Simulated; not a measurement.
## Band-structure calculation of ZnCdSe2 (part 2 of 2)

Continued. System: ZnCdSe2 (4 atoms in the cell). Method: DFT HSE06, scalar-relativistic, plane waves, PAW, no spin polarisation; cutoff 420 eV, 6×6×4 k-mesh, Gaussian smearing of 0.02 eV. The structure was made by a generator, so it may or may not be a known phase.

Geometry of the input (Å; fractional positions):
```
4.1985  0.0000  0.0000
0.0000  4.1985  0.0000
0.0000  0.0000  6.0145
Zn 0.5000  0.5000  0.5000
Cd 0.0000  0.0000  0.0000
Se 0.0000  0.5000  0.2730
Se 0.5000  0.0000  0.7270
```

```
hybrid outer 3: dexx = +1.005e-9 eV, tail = 1.05e-9 eV, Δε = 1.71e-4 eV (about 3.47e-5 eV left of the loop's levels), ΔF = 1.66e-5 eV/Å (tail 1.31e-4)
NSCF: frozen V_eff on 39 k-points
hybrid SCF converged: 3 outer / 15 inner (+3 warm-up), last move |dexx| = 1.00e-9 eV, tail = 1.05e-9 eV
Stability not checked: this state was not tested for a lower state beside it, because the functional holds exact exchange (a hybrid, or Hartree-Fock), whose exchange loop this test does not read (fock_operator; see scf.lower_state_search)
Free energy (F): -22521.256172 eV
Frozen-core exchange: fock
Harris-Foulkes:  -22521.256172 eV  (|F-HF|=4.37e-11)
Internal energy: -22521.256172 eV  (E = F + TS)
E sigma→0 (E₀):  -22521.256172 eV
Fermi energy:    6.888179 eV
--- Per-component energies (eV) ---
  E_band       = -1479.482767
  E_kinetic    = 871.013761
  E_local      = -10932.179733  (includes V_loc(G=0)·N_el)
  E_nonlocal   = -538.945911
  E_hartree    = 5143.068185
  E_xc         = -416.089242
  E_vxc        = -372.851618  (∫ρ·V_xc dr)
  E_exx        = -266.584490  (= α·E_x^exact, valence–valence)
  E_paw        = -9581.504731  (= ΣΔE_a)
  E_vpaw       = -259.485272  (= ΣTr[D̂ρ^β])
  E_aug_tail   = -0.001507  (compensation charges beyond the density's cutoff)
  E_ewald      = -6797.929207
  E_core_change = -2.103298  (= ΣΔE_core)
  E_smearing   = -0.000000  (= −TS)
  E_closure    = 0.000000  (closes the sum)
  Σ components = -22521.256172   (vs F -22521.256172, Δ=3.64e-12)
--- Forces (eV/Å), atoms counted from 1 ---
  atom   1  Zn    -0.00000000     0.00000000     0.00000000
  atom   2  Cd    -0.00000000     0.00000000     0.00000000
  atom   3  Se     0.00000000     0.00000000    -0.06166458
  atom   4  Se     0.00000000     0.00000000     0.06166458
  max |Σ_I F_I| component: 1.56e-17 eV/Å
--- Stress (GPa, compression-positive) ---
       -1.120615       0.000000      -0.000000
        0.000000      -1.120615       0.000000
       -0.000000       0.000000      -1.198256
  P = ⅓ Tr σ = -1.1465 GPa (-11.465 kbar)
--- Band table (eV; the first three rows and the last of 30) ---
  k-point 0: bands = ["-100.6918", "-60.4264", "-60.4264", "-60.4048", "-44.2335", "-44.2335", "-44.2315", "-44.2315", "-44.2228", "-44.2228", "-44.2206", "-44.2206", "-44.2185", "-44.2185", "-7.7440", "-6.9691", "-2.9664", "-2.9664", "-2.8442", "-2.8068", "-2.7144", "-2.0149", "-2.0149", "-1.9131", "-1.8147", "-1.7650", "1.4609", "3.9947", "3.9947", "5.8987", "6.0409", "6.0409", "7.7353", "10.0932", "10.5979", "12.9954", "12.9978", "12.9978", "16.4868"]
  k-point 1: bands = ["-100.6918", "-60.4264", "-60.4264", "-60.4048", "-44.2335", "-44.2335", "-44.2315", "-44.2315", "-44.2228", "-44.2228", "-44.2206", "-44.2206", "-44.2185", "-44.2185", "-7.6555", "-7.0663", "-2.9652", "-2.9652", "-2.8858", "-2.7972", "-2.7142", "-2.0231", "-2.0231", "-1.9221", "-1.8440", "-1.8149", "1.9788", "4.2160", "4.2160", "4.7423", "5.6957", "5.6957", "8.9995", "10.3297", "10.7390", "12.2901", "13.5624", "13.5624", "15.4131"]
  k-point 2: bands = ["-100.6918", "-60.4264", "-60.4264", "-60.4048", "-44.2335", "-44.2335", "-44.2315", "-44.2315", "-44.2228", "-44.2228", "-44.2206", "-44.2206", "-44.2185", "-44.2185", "-7.5175", "-7.2133", "-2.9641", "-2.9641", "-2.9232", "-2.7934", "-2.7140", "-2.0312", "-2.0312", "-1.9505", "-1.8870", "-1.8152", "3.1752", "3.2397", "4.6154", "4.6154", "5.1822", "5.1822", "10.2899", "10.6087", "11.1521", "11.1666", "14.4197", "14.7132", "14.7132"]
  k-point 29: bands = ["-100.6918", "-60.4265", "-60.4265", "-60.4048", "-44.2335", "-44.2334", "-44.2315", "-44.2315", "-44.2229", "-44.2228", "-44.2205", "-44.2205", "-44.2185", "-44.2185", "-6.9873", "-6.9873", "-2.8520", "-2.8124", "-2.7332", "-2.6548", "-2.6548", "-1.9493", "-1.9071", "-1.8436", "-1.6810", "-1.6810", "1.1947", "2.2100", "3.3765", "3.5896", "3.6741", "3.6741", "12.1032", "12.2276", "12.2276", "12.4979", "13.6349", "13.6349", "14.4094"]
--- Löwdin populations: 4 sites ---
  site symbol       q [e]
     0     Zn     10.7281
     1     Cd     18.7341
     2     Se     17.0882
     3     Se     17.0882
  spilling = 0.005646 (of n_electrons = 64.000000)
```

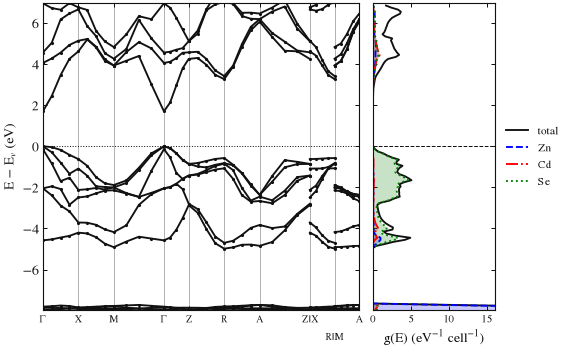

Fig. 1: Band structure along Γ–X–M–Γ–Z–R–A–Z|X–R|M–A and density of states (projected on Löwdin-orthogonalised atomic shells), with energies from the valence-band top. There is a gap of 1.69 eV on this path, direct, at Γ.

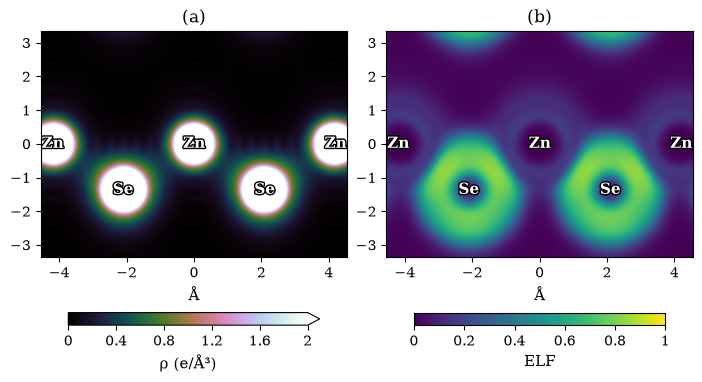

Fig. 2: (a) valence pseudo-density; (b) ELF on the (010) plane of the conventional cell. Zn–Se (2.50 Å): the density is about 0.43 e/Å³ at the midpoint, with its minimum of 0.38 e/Å³ about 1.1 Å from Zn; the ELF is about 0.60 at the midpoint. The density dies away to nearly zero in the voids. The fields are those of the smooth PAW valence density.

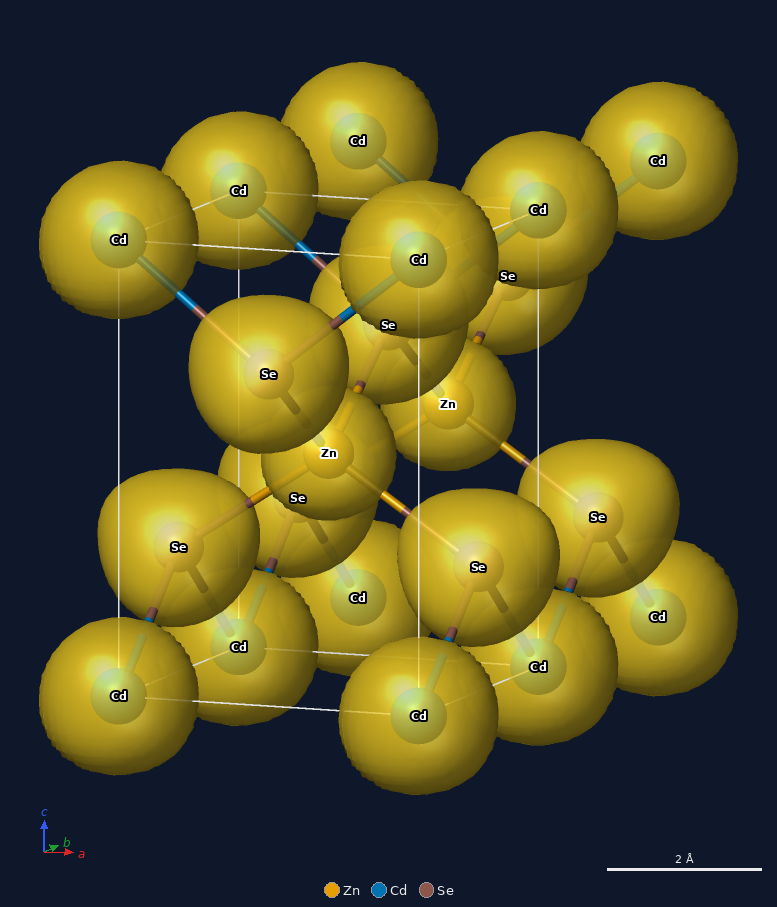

Fig. 3: Isosurface of the valence electron density at 0.5 e/Å³ (yellow), seen slightly off an axis. Sticks mark near contacts. The outline is the cell set on symmetry axes. At this value the density breaks into separate islands; it holds about 80 % of the electrons treated as valence (semicore included). It is pinched off along the Zn–Se (2.50 Å) and Cd–Se (2.66 Å) contacts. On the grid the lowest density along these lines, outside the cores, is 0.38 e/Å³ (Zn–Se, 2.50 Å) and 0.36 e/Å³ (Cd–Se, 2.66 Å).

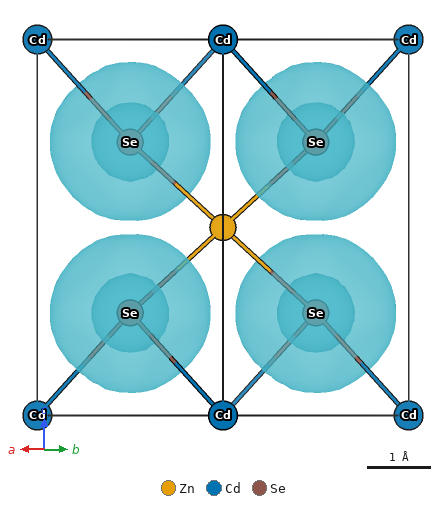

Fig. 4: Isosurface of the electron localisation function at 0.7 (cyan), seen along [110]. Core shells and regions of very low density are left out. Sticks mark near contacts. The outline is the cell set on symmetry axes. Values along some short contacts: Zn–Se (2.50 Å): the ELF is about 0.60 at the midpoint. Cd–Se (2.66 Å): the ELF peaks at about 0.85 in the valence shell of Se, 0.9 Å from its nucleus, and drops to about 0.15 between the two atoms.

Key numbers

- outcome: converged
- space group (tolerance 0.01 Å): P-4m2 (115)
- electrons treated: 64
- free energy: −22521.2562 eV
- Fermi energy: 6.888 eV
- gap on the k-point mesh: 1.69 eV
- gap on the band path: 1.69 eV
- pressure: −1.15 GPa
- largest force (length of the vector): 0.062 eV/Å
- wall time: 35 min
- peak memory: 2.3 GiB

Remarks

Warnings of the run: the exchange loop's threshold is looser than advised for the stress; the SCF threshold is looser than advised for the printed stress.

Hardware: one thread of Intel Xeon at 2.7 GHz. The host was shared, and the program was a development build.
